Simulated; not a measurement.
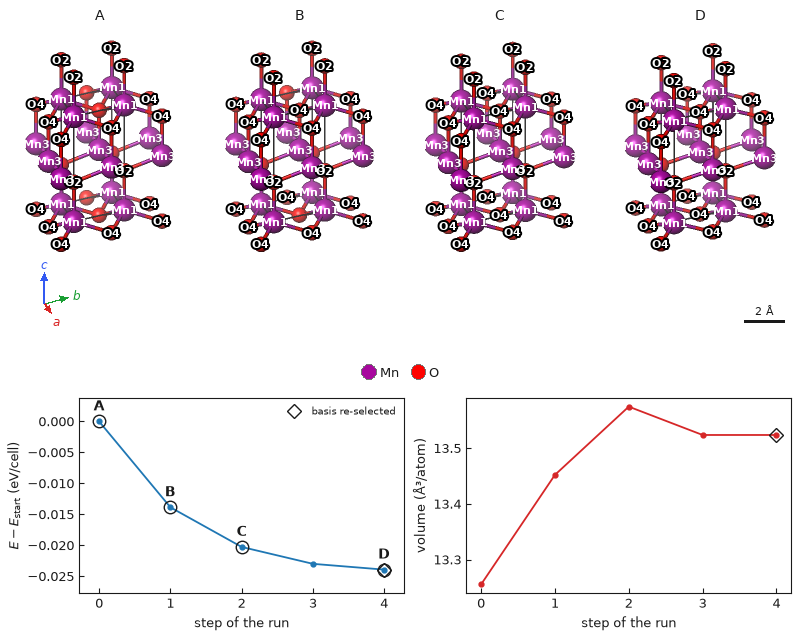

Frames of a relaxation of a crystal of MnO (a generated structure, set up in P6_3mc), marked on the history of the run. Style: ball-and-stick. Shown: the cell of the calculation, slightly off an axis.

Level of theory: DFT r2SCAN, scalar-relativistic, plane waves, PAW. Set-up: plane-wave cutoff 500 eV; k-point mesh 15 × 15 × 8; occupations gaussian; smearing width 0.1 eV; collinear spin; cell and atoms relaxed; force threshold 0.005 eV/Å; at most 80 steps.

Q: Describe the path.

A: After 3 accepted moves (4 points after the start) the energy has fallen by 23.9 meV per cell of the calculation. Largest force component: 0.052 eV/Å at the start, under 0.0001 eV/Å at the end. The pressure goes from 3.01 to 0.03 GPa. At 1 point the geometry stayed and the basis and grid were re-selected for the new cell (energy shift of 0.9 meV per cell of the calculation at most each time). The largest moves relative to the cell, 0.043 Å, are those of Mn1, O2, Mn3 and O4. Mn1 goes along −c. By element the largest moves are Mn 0.043 Å, O 0.043 Å. The drawn cell changes as follows: a = b 3.347 → 3.426 Å (+2.3 %), c 5.466 → 5.323 Å (−2.6 %); the volume changes by +2.0 %. Some distances before and after: Mn1–O2 2.050 → 2.082 Å, Mn1–O4 2.050 → 2.061 Å. Among the angles between lasting bonds that change: O2–Mn1–O4 109.5° → 106.3°, Mn1–O4–Mn3 109.5° → 106.3°, O4–Mn1–O4 109.5° → 112.4°. The space group stays P6_3mc (No. 186). The run may lie on a higher electronic state than the lowest, so the end point isn't shown to be the ground-state structure. The run took 5.6 min on 2 threads of Arm Neoverse V2, on a shared host, peak memory 0.83 GiB. Energy changes below include the shifts from bases selected anew. From step 0 to 1: volume +1.5 %, energy −13.9 meV per cell of the calculation. From step 1 to 2: Mn and O atoms move most (0.02 Å), volume +0.9 %, energy −6.4 meV per cell of the calculation. From step 2 to 4: Mn and O atoms move most (0.02 Å), volume −0.4 %, energy −3.7 meV per cell of the calculation.

| step | E − E(0), meV/atom | largest force component, eV/Å | pressure, GPa | volume, Å³/atom | note |
| --- | --- | --- | --- | --- | --- |
| 0 | 0.00 | 0.0520 | 3.01 | 13.255 |  |
| 1 | -3.47 | 0.0753 | 1.01 | 13.452 |  |
| 2 | -5.07 | 0.0806 | -0.25 | 13.575 |  |
| 3 | -5.75 | 0.0001 | 0.02 | 13.524 |  |
| 4 | -5.98 | 0.0000 | 0.03 | 13.524 | same geometry, new basis |
